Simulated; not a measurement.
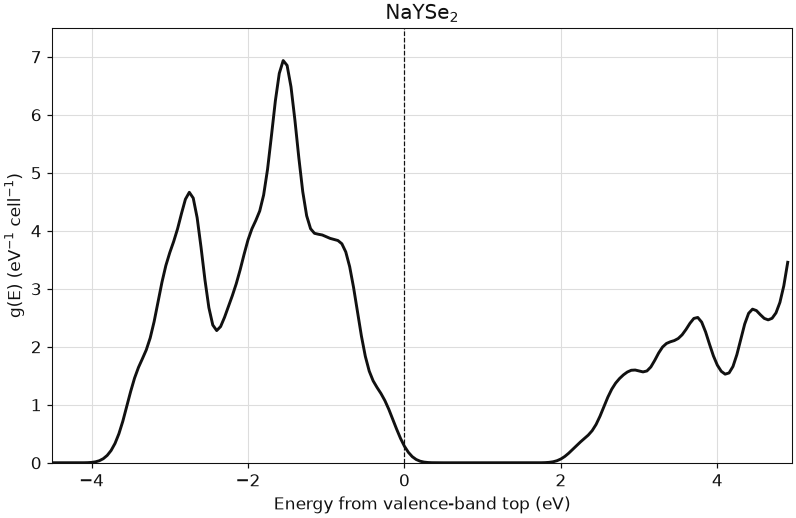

Density of states. Energies are counted from the top of the valence band. The curve is built from the levels of the k mesh with Gaussians 0.3 eV wide, which also blur the band edges.

System: NaYSe₂, space group R-3m, 4 atoms in the cell, hydrostatic strain −2.1%; a = 7.17 Å, b = 7.17 Å, c = 7.17 Å, α = 32.78°, β = 32.78°, γ = 32.78°.

DFT, r2SCAN, plane waves, PAW, no spin polarisation, 8×8×8 k mesh, 500 eV cutoff.

### Metal or insulator, going by the density of states?

There is a gap; over the k points computed it is 2.11 eV (indirect; the smallest direct gap is 3.11 eV).

### How wide is the upper valence band?

The upper group of valence states starts about 3.7 eV under the valence-band top, with a gap beneath it; it holds about 12 electrons a cell.

### Where is the tallest peak of the filled states in the window?

Within the window shown, the tallest peak of the filled states lies 1.5 eV under the valence-band top, at about 6.9 states per eV and cell.

Run time: the r2SCAN single point behind this (4 atoms in its input) took 8.6 s of wall time on 4 threads (processor not recorded). The program was a development build.
